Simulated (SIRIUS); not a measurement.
**Energy of Si$_{3}$C along an even scaling of the cell**

System: Si$_{3}$C (4 atoms in the cell).
Method: Kohn-Sham DFT of a periodic cell, PBE, dojo-sr-pbe-0.4.1-standard, no spin polarisation (SIRIUS 7.10.0).

The 7 runs differ only in the geometry, by an even scaling of the cell at fixed fractional positions. The structure was made by a generator; it need not be a known phase.

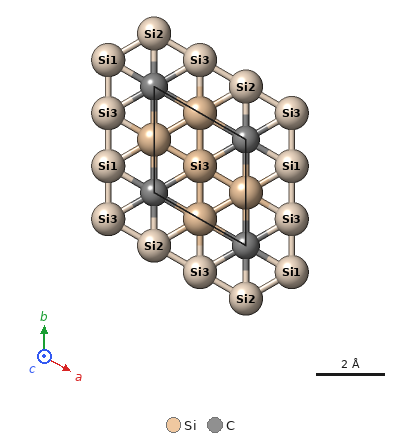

Figure 1. The structure of run 4 (ball-and-stick view of the cell of the calculation, along the c axis; neighbours outside the cell are drawn fainter; atoms are numbered from 1 in the order of the input). An atom can appear more than once, as a periodic image.

### Input of run 4
```
{
  "control": {
    "processing_unit": "cpu",
    "verbosity": 2,
    "num_bands_to_print": 15,
    "print_forces": true,
    "print_stress": true
  },
  "parameters": {
    "electronic_structure_method": "pseudopotential",
    "xc_functionals": ["XC_GGA_X_PBE", "XC_GGA_C_PBE"],
    "gk_cutoff": 9.1,
    "pw_cutoff": 18.2,
    "ngridk": [10, 10, 6],
    "shiftk": [0, 0, 0],
    "smearing": "fermi_dirac",
    "smearing_width": 0.0018374661,
    "num_bands": 15,
    "num_mag_dims": 0,
    "num_dft_iter": 100,
    "energy_tol": 1e-08,
    "density_tol": 1e-06
  },
  "iterative_solver": {
    "type": "davidson",
    "min_tolerance": 1e-09,
    "tolerance_scale": [0.1, 0.25]
  },
  "mixer": {
    "type": "anderson",
    "beta": 0.7,
    "max_history": 8
  },
  "settings": {
    "tol_ne": 1e-10,
    "pseudo_grid_cutoff": 6.5
  },
  "unit_cell": {
    "lattice_vectors": [
      [1.0, 0.0, 0.0],
      [-0.5, 0.866025405828, 0.0],
      [0.0, 0.0, 1.408924599594]
    ],
    "lattice_vectors_scale": 5.9587069795,
    "atom_coordinate_units": "lattice",
    "atom_types": ["Si", "C"],
    "atom_files": {
      "C": "C.json",
      "Si": "Si.json"
    },
    "atoms": {
      "Si": [
        [0.5, 0.0, 0.5],
        [0.0, 0.5, 0.5],
        [0.5, 0.5, 0.5]
      ],
      "C": [
        [0.0, 0.0, 0.5]
      ]
    }
  }
}
```

Command:
```bash
upf_to_json C.upf
upf_to_json Si.upf
OMP_NUM_THREADS=1 sirius.scf --input=sirius.json --output=out.json --task=0
```

Lattice vectors (Å) and fractional positions of run 4:
```
   3.153212    0.000000    0.000000
  -1.576606    2.730762    0.000000
   0.000000    0.000000    4.442638
Si  0.500000  0.000000  0.500000
Si -0.000000  0.500000  0.500000
Si  0.500000  0.500000  0.500000
C   0.000000  0.000000  0.500000
```

Run 3 has the same physical settings and fractional positions; its lattice vectors (Å) are:
```
   3.132049    0.000000    0.000000
  -1.566024    2.712434    0.000000
   0.000000    0.000000    4.412821
```

### Results, with one run withheld

| run | volume per atom (Å³) | free energy per atom, from the lowest run given (meV) | pressure (GPa) |
| --- | --- | --- | --- |
| 1 | 8.990 | 3419.00 | 559.46 |
| 2 | 9.181 | 2769.56 | 528.89 |
| 3 | 9.372 | ? | ? |
| 4 | 9.564 | 1572.90 | 474.79 |
| 5 | 9.755 | 1020.76 | 450.33 |
| 6 | 9.946 | 497.06 | 427.20 |
| 7 | 10.137 | 0.00 | 405.71 |

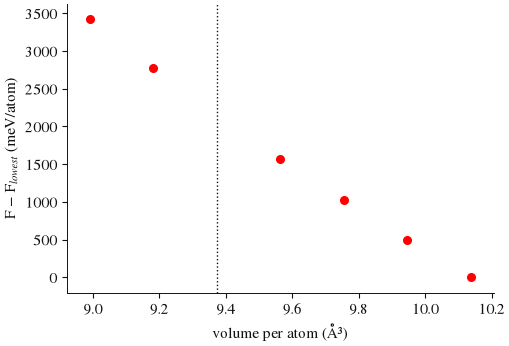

Figure 2. Free energy per atom of the runs given; the dotted line marks run 3.

What should run 3 give?

A cubic polynomial in V^(−2/3) (the Birch–Murnaghan form), fitted to the 6 runs given, misses them by at most 0.70 meV per atom. With x = V^(−2/3) − 0.22168 Å⁻², it reads F = 1522 + 1.9114e+05 x + 6.3315e+05 x² + 1.294e+06 x³ (meV per atom). At run 3 it gives 2156.46 meV per atom, and the run itself gives 2155.10. The slope of the fit gives a pressure −dF/dV of 500.83 GPa there, and the run prints 500.80 GPa. The fit has no minimum inside this range.

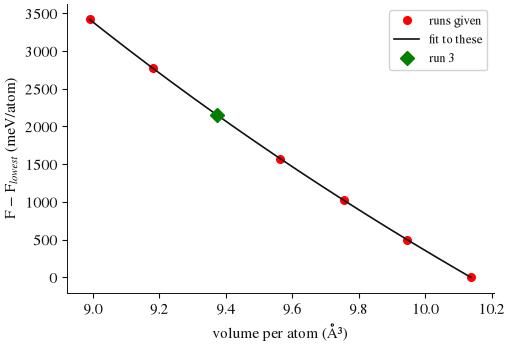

Figure 3. The fit and the withheld run.

### Some lines of the output (run 3)
```
[...]
[find] Efermi                         :       0.50153329
[find] Total energy                   :     -16.63067141 (Ha),     -33.26134281 (Ry)
[find] Free energy (E-TS)             :     -16.63099170 (Ha),     -33.26198341 (Ry)
[find] Efermi                         :       0.50156215
[find] Total energy                   :     -16.63067128 (Ha),     -33.26134256 (Ry)
[find] Free energy (E-TS)             :     -16.63099179 (Ha),     -33.26198358 (Ry)
[find] Efermi                         :       0.50155558
[find] Total energy                   :     -16.63067137 (Ha),     -33.26134273 (Ry)
[find] Free energy (E-TS)             :     -16.63099181 (Ha),     -33.26198362 (Ry)
[find] Efermi                         :       0.50155813
[find] Total energy                   :     -16.63067138 (Ha),     -33.26134276 (Ry)
[find] Free energy (E-TS)             :     -16.63099182 (Ha),     -33.26198363 (Ry)
[find] Efermi                         :       0.50155851
[find] Total energy                   :     -16.63067139 (Ha),     -33.26134277 (Ry)
```

Time and hardware: 7 timed runs behind this (PBE single point; inputs of 4 atoms) took 60 to 73 s of wall time each (median 70 s), on one thread of Arm Neoverse V2. The hosts were shared, so the times are rough.
